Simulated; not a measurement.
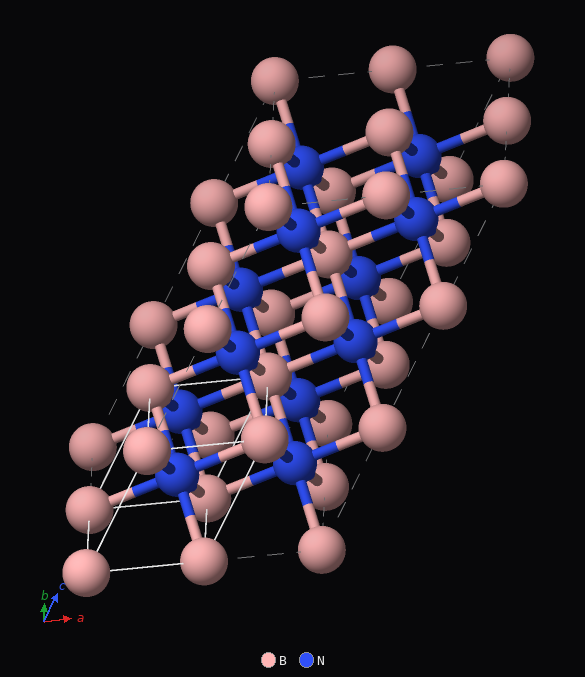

The crystal in a ball-and-stick representation, seen from a general direction. The solid frame is a single simulation cell within a 2×2×3 block.

The run was set up as follows:
```yaml
crystal:
  lattice:
    - [0.0, 1.7706166632, 1.7169664174]
    - [1.7706166632, 0.0, 1.7169664174]
    - [1.7706166632, 1.7706166632, 0.0]
  atoms:
    - { symbol: B, position: [0.0, 0.0, 0.0] }
    - { symbol: "N", position: [0.5, 0.5, 0.5] }
kpoints:
  mp_grid: { grid: [8, 8, 8] }
  band_path:
    path:
      - [0.0, 0.0, 0.0]
      - [0.5, 0.0, 0.5]
      - [0.625, 0.25, 0.625]
      - [0.375, 0.375, 0.75]
      - [0.5, 0.5, 0.5]
      - [0.5, 0.25, 0.75]
      - [0.15625, 0.15625, 0.3125]
      - [0.5, 0.5, 0.0]
    npoints: 1
hamiltonian:
  xc: hse06
scf:
  occupations: { method: fixed }
  n_extra_bands: 4
output:
  forces: true
  stress: true
  eigenvalues: true
  write_density: true
  write_potential: true
  elf: true
  volumetric_format: npy
```
Run as:
```sh
dft run input.yaml --threads 4 --pin off --max-ram 3686MiB --backend cpu --events-out ev --progress --plain --runs-dir out
```

Theory: DFT, HSE06, plane waves, PAW. Numerical settings: plane waves to 420 eV, 8×8×8 k-mesh, no spin polarisation.

Classify it as metallic or gapped, with the value.

A semiconductor at this level, with a gap of 1.58 eV, indirect; the smallest direct gap is 6.86 eV.

Would the cell expand or shrink if it could?

The computed pressure is -12.3 GPa (stretched: it would shrink). The stress isn't hydrostatic: its largest component is 14.2 GPa in size.

Origin of the cell: a structure type filled with these elements by a generator (whether the compound takes this form wasn't checked). The cell was then strained or its atoms displaced on purpose. The program was used for an electronic-structure calculation on it.

At this level of theory the cell isn't at rest (stretched, at -12 GPa), so its distances can differ from those at equilibrium, the more so the softer the solid.

Cost: the HSE06 single point behind this (2 atoms in its input) took 21 s on 4 threads of Arm Neoverse N1. The host was shared, and the program was a development build.
